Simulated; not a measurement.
Ge (Im-3m, No. 229): a calculation's starting geometry; the starting structure was generated, so it need not be a known form of this composition.

```
Ge
1.0
     3.29668    0.00000    0.00000
     0.00000    3.29668    0.00000
     0.00000    0.00000    3.29668
Ge
2
Direct
  0.00000 0.00000 0.00000
  0.50000 0.50000 0.50000
```

What will a projected-potential map along [210] show? Computed as the sum of neutral-atom potentials (tabulated electron scattering factors, B = 0.3 Å²) projected along the beam and smoothed by 0.25 Å; brighter is more positive. The display is stretched by a gamma of 0.7; percentages refer to the linear signal.

The columns repeat on a centred rectangular net of 1.47 × 3.30 Å (plane group c2mm). All columns are alike (Ge). The shortest distance between visible columns is 1.47 Å in projection. Along the beam the structure repeats every 7.37 Å (by the cell; the image doesn't show it).

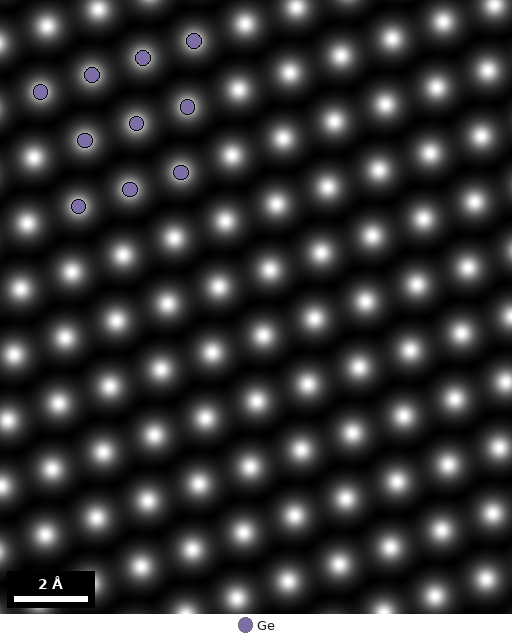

The simulated image, with the columns of the model marked in one corner.

What mean inner potential do neutral atoms give for this crystal?

About 20 V (the sum of the forward scattering factors over the cell volume; bonding usually lowers the true value).

The calculation behind this took 1.3 s of wall time on 2 threads of Arm Neoverse V2. Command: `dft run input.yaml --threads 2 --pin off --max-ram 5120MiB --backend cpu --events-out ev --progress --plain --runs-dir out`. The host was shared, so the time is rough. The program was a development build.
